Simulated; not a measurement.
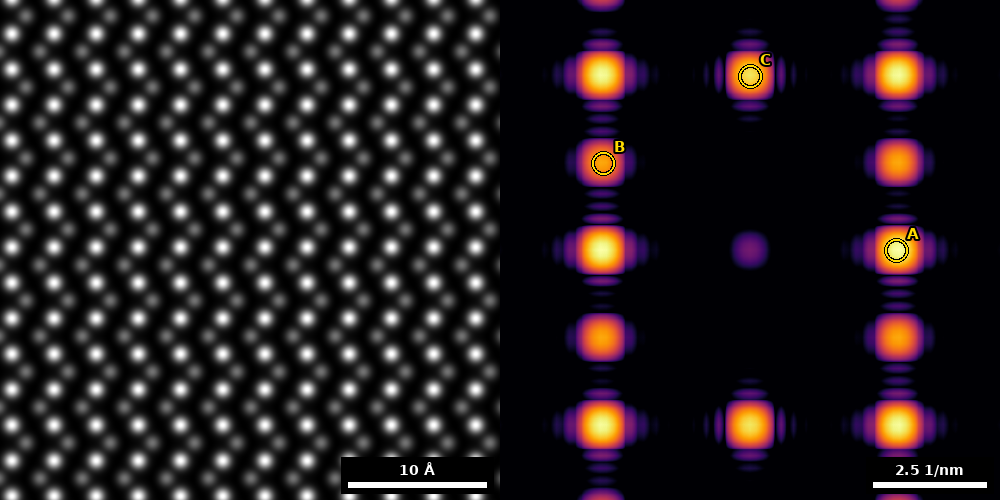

Z-contrast image of a crystal. The image is simulated as a sum over atoms of Z^1.7, blurred by a 0.84 Å probe (no channelling). The probe carries 25 % of its weight in a tail 2.5 times as wide. The display is stretched by a gamma of 0.8; percentages refer to the linear signal.

The right panel is the modulus of the image's Fourier transform on a logarithmic scale.

Question: Which lattice spacings do the marked spots stand for, and what angle do A and B enclose?

Answer: A: 3.1 Å, B: 2.6 Å, C: 2.6 Å; A and B enclose about 149°.

The crystal is CuS (P6_3/mmc, No. 194) along [100]; the spots are (0 -1 0), (0 1 -1) and (0 0 -2). Structure used: the geometry given to an electronic-structure calculation, possibly off equilibrium; the starting structure was generated, so it need not be a known form of this composition.

The calculation behind this (4 atoms in its input, 3 SCF iterations) needed 22 s of wall time on 4 threads (processor not recorded). The program was a development build.
